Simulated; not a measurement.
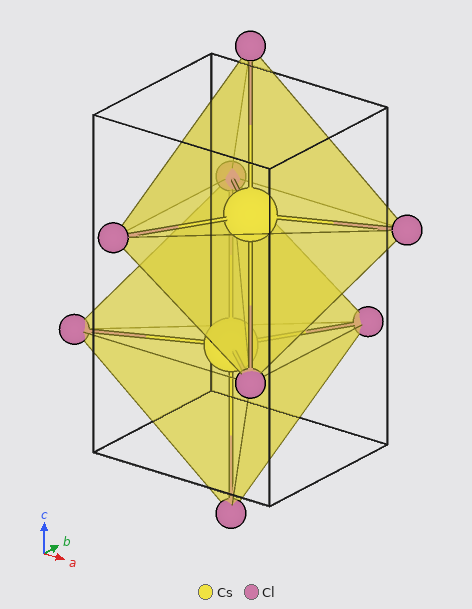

Polyhedral representation of a periodic structure, projected slightly off an axis. The lines enclose the conventional unit cell; boundary atoms appear with their images. Some atoms of the next cells are drawn as well.

CsCl, space group P6_3/mmc (No. 194), a = 5.939 Å, b = 5.939 Å, c = 6.954 Å, α = 90.00°, β = 90.00°, γ = 120.00°. It goes back to a structure type filled with these elements by a generator (whether the compound takes this form wasn't checked). Earlier steps of the study may have refined or changed the cell and positions. The program was used for an electronic-structure calculation on it.

This one geometry was computed with an electronic-structure code (DFT, plane waves, PAW) at four levels of theory: PBE, PBE with spin-orbit coupling, LDA and r2SCAN. It was relaxed beforehand with r2SCAN.

How does the band gap change with the level of theory?

LDA: a gap of 4.24 eV, direct; PBE with spin-orbit coupling: a gap of 4.47 eV, indirect; PBE: a gap of 4.49 eV, direct; r2SCAN: a gap of 5.09 eV, direct.

Collect the results in a table.

| level | cutoff (eV) | k-mesh of the run's cell | gap (eV) | pressure (GPa) |
| --- | --- | --- | --- | --- |
| PBE | 420 | 6×6×4 | 4.49 | 0.2 |
| PBE with spin-orbit coupling | 420 | 6×6×4 | 4.47 | 0.2 |
| LDA | 420 | 6×6×4 | 4.24 | -1.3 |
| r2SCAN | 500 | 6×6×4 | 5.09 | 0.0 |

Gaps are taken on the k-mesh or band path of each run.

Cost: 4 timed runs behind this (inputs of 4 atoms) took 4.9 to 42 s of wall time each, on 2 threads (processor not recorded). Of these: LDA single point, 4.9 s; PBE band structure, 14 s; r2SCAN single point, 14 s. This isn't a like-for-like benchmark. The program was a development build.
